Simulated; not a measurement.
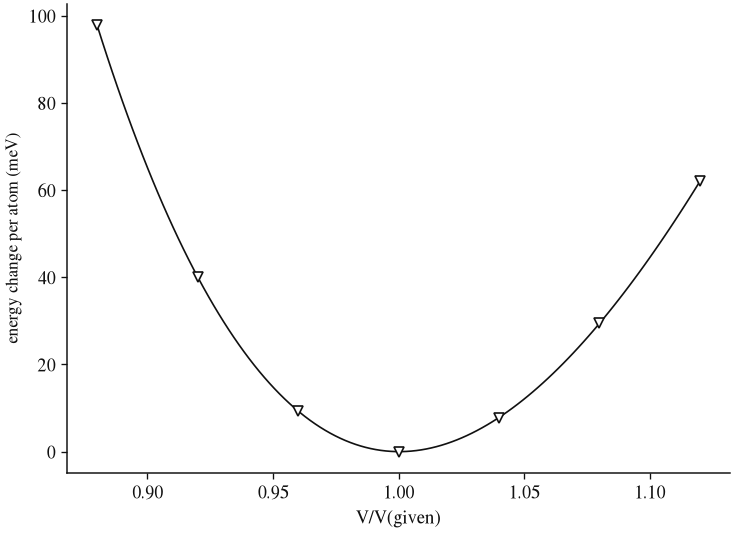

Plotted: energy change per atom against V/V(given) for Se, space group Pm-3m (No. 221).

Cell as given: a = 2.814 Å, b = 2.814 Å, c = 2.814 Å, α = 90.00°, β = 90.00°, γ = 90.00°; 1 atom.

Method: plane-wave DFT, scalar-relativistic PAW made under PBE with cores redone for the functional, no dispersion; the given relaxed cell is scaled uniformly, energy at zero smearing counts from the unscaled cell, pressure at the given Fermi-Dirac smearing is positive in compression. Level: r2SCAN, no spin polarisation.

wave cutoff 500 eV; smearing width 0.1 eV; k mesh 13×13×13.

V(given) is 22.29 Å³/atom.

Question: What equilibrium volume and bulk modulus follow from the curve?

Answer: A third-order Birch–Murnaghan fit gives V0 = 22.30 Å³/atom, B0 = 76.7 GPa and B′ = 4.6.

Run times: 7 timed runs behind this (r2SCAN equation of state) took 3 to 6.7 s of wall time each (median 5.4 s), on one thread of Intel Xeon Platinum 8259CL (Skylake/Cascade Lake). The hosts were shared with other jobs. The program was a development build.
